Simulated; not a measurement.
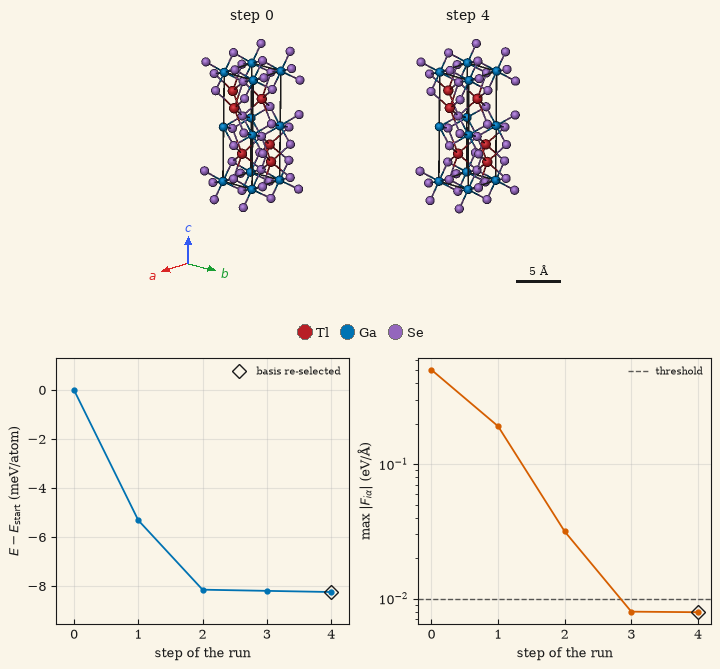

First and last geometry of a relaxation of solid TlGaSe2 (built on the RbScO2-194 type type), with the history of the run. The picture is a ball-and-stick view of the cell of the calculation, seen from a free direction.

Case: shaken.

Theory: DFT, PBEsol, plane waves, PAW.

Input file:
```yaml
crystal:
  lattice:
    - [3.7916107053, -0.0058178813, 0.0011975135]
    - [-1.9008437857, 3.2601772733, 0.0218846958]
    - [0.0047073048, 0.1020526417, 14.9724053263]
  atoms:
    - { symbol: Tl, position: [0.3307020683, 0.6679171106, 0.7471851406] }
    - { symbol: Tl, position: [0.6749559657, 0.338807593, 0.2492898908] }
    - { symbol: Ga, position: [0.003291573, 0.0048887014, -0.0004876143] }
    - { symbol: Ga, position: [-0.0092851364, -0.0152866416, 0.4951763999] }
    - { symbol: Se, position: [0.3286399022, 0.6672818308, 0.4041013316] }
    - { symbol: Se, position: [0.6451002499, 0.3210678612, 0.9091514279] }
    - { symbol: Se, position: [0.3171125501, 0.6636757392, 0.0979206651] }
    - { symbol: Se, position: [0.6759288568, 0.3363994349, 0.5970190559] }
kpoints:
  mp_grid: { grid: [6, 6, 2] }
hamiltonian:
  xc: pbesol
scf:
  occupations: { method: fermi_dirac, width: 0.05 }
relax:
  f_tol: 0.01
  cell: {}
  max_steps: 120
```

Launched with:
```bash
dft run input.yaml --threads 4 --pin off --max-ram 4608MiB --backend cpu --events-out ev --progress --plain --runs-dir out
```

What do the curves and the structures tell?

It converged. The energy falls by 8.2 meV per atom in 3 accepted moves (4 points after the start). The largest force component goes from 0.5 to 0.0079 eV/Å. Pressure: 0.70 GPa at the start and 0.03 GPa at the end. At 1 point the geometry stayed and the basis and grid were re-selected for the new cell (energy shift of less than 0.05 meV per atom at most each time). The atom that moves furthest relative to the cell is Se6 (0.086 Å roughly along [3 2 −1]). Largest moves by element: Se 0.086 Å, Ga 0.082 Å, Tl 0.043 Å. Cell: a 3.792 → 3.800 Å (+0.2 %), b 3.774 → 3.801 Å (+0.7 %), c 14.973 → 14.930 Å (−0.3 %), α 89.3° → 90.0°, γ 120.3° → 120.0°. Volume +1.0 %. Near-neighbour distances that change, for instance: Ga3–Se6 2.490 → 2.613 Å, Tl2–Se7 3.079 → 3.187 Å, Ga4–Se8 2.721 → 2.613 Å, Tl1–Se6 3.292 → 3.190 Å. Among the angles between lasting bonds that change: Se6–Ga3–Se7 175.9° → 180.0°, Ga4–Se8–Ga4 89.3° → 93.3°, Se8–Ga4–Se8 89.3° → 93.3°. The space group (tolerance 0.01 Å) goes from P1 (No. 1) to P6_3/mmc (No. 194). Cost: 51 s on 4 threads of Arm Neoverse V2, with other jobs on the host, peak memory 0.81 GiB.
